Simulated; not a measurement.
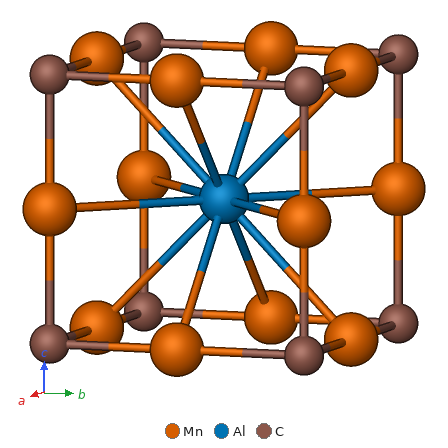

System: Mn₃AlC, space group Pm-3m (No. 221) (cell built by us, not taken from a database). The picture shows the conventional cell.

Input of the run:
```
crystal:
  lattice:
    - [3.7990524793, 0.0, 0.0]
    - [0.0, 3.7990524793, 0.0]
    - [0.0, 0.0, 3.7990524793]
  atoms:
    - { symbol: Mn, position: [0.0, 0.5, 0.0], spin: 1.28 }
    - { symbol: Mn, position: [0.5, 0.0, 0.0], spin: 1.28 }
    - { symbol: Mn, position: [0.0, 0.0, 0.5], spin: 1.28 }
    - { symbol: Al, position: [0.5, 0.5, 0.5] }
    - { symbol: C, position: [0.0, 0.0, 0.0] }
basis:
  ecutwfc: 420
kpoints:
  mp_grid: { grid: [10, 10, 10] }
hamiltonian:
  xc: pbe
scf:
  occupations: { method: gaussian, width: 0.2 }
output:
  eigenvalues: true
  populations: true
magnetization:
  spin_polarized: true
phonons:
  method: dfpt
  eigenvectors: true
```

Launched with:
```bash
dft run input.yaml --threads 1 --pin off --max-ram 2560MiB --backend cpu --events-out ev --progress --plain --runs-dir out
```

Calculation: harmonic phonon frequencies at the zone centre with atoms at rest in the given cell, without the long-range term of polar modes, the three translations left out, imaginary frequencies are negative; plane waves with PAW datasets, Γ-centred k mesh. Level: PBE, collinear spin. The state reached is ferromagnetic.

```tsv
setting	value
wave cutoff	420 eV
k mesh	10×10×10
occupations	Gaussian
smearing width	0.2 eV
pressure	0 GPa
phonon method	linear response
```

What does the calculation give for the zone-centre optical phonon frequencies (the three acoustic modes are left out)?

No frequency is imaginary, so the structure is stable to these displacements (zone-boundary modes weren't tested here). The highest mode lies at 725.3 cm⁻¹. The optical modes lie at 209.3 (×3), 209.8 (×3), 283.0 (×3), 725.3 (×3) cm⁻¹.

```csv
frequency (cm⁻¹)
209.3
209.3
209.3
209.8
209.8
209.8
283.0
283.0
283.0
725.3
725.3
725.3
```

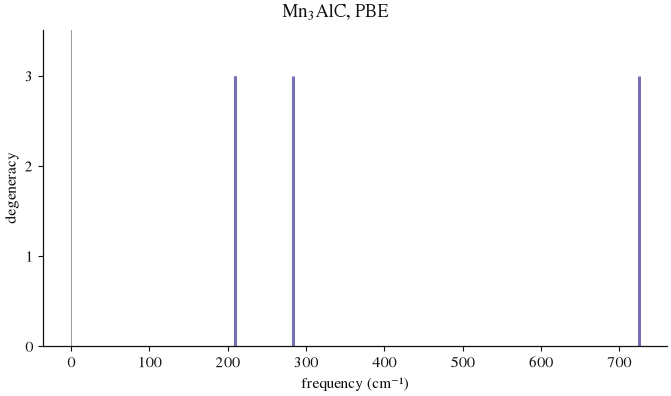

Note: metal sensitive to the k mesh.

The PBE phonon run behind this took 16 min of wall time on one thread of Intel Xeon at 2.5 GHz (Skylake/Cascade Lake), with a peak memory of 1.9 GiB. The host was shared, and the program was a development build.
